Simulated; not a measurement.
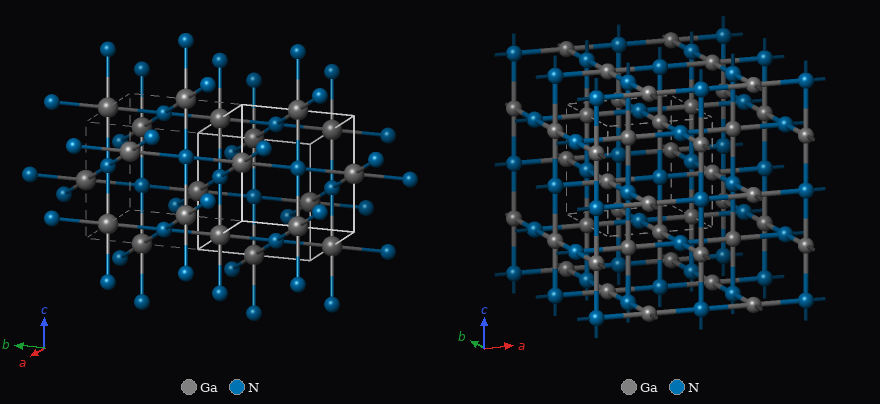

Left: the structure. Right: its underlying net. Nodes are coloured by element. Short stubs are edges that leave the cut-out.

GaN (space group Pm-3m, No. 221). Coordinates: coordinates from a relaxation with the program, DFT PBE, scalar-relativistic, plane waves, PAW; the starting structure was generated, so it need not be a known form of this composition.

Bonds are taken as Ga–N below 2.3 Å; no other contact counts. Simplification: prune 0- and 1-connected atoms, fold 2-connected ones into links.

The result is a uninodal 4-connected, three-periodic net: Ga and N are 4-connected nodes. It is the nbo net, known from NbO. It is a single net, without interpenetration.

```
    node  links  point symbol  coordination sequence
Ga and N      4         6⁴·8²             4 12 28 50
```

The PBE cell relaxation behind this (6 atoms in its input) took 2 min of wall time on one thread of Arm Neoverse V1, with a peak memory of 0.47 GiB. The host was shared with other jobs. The program was a development build.
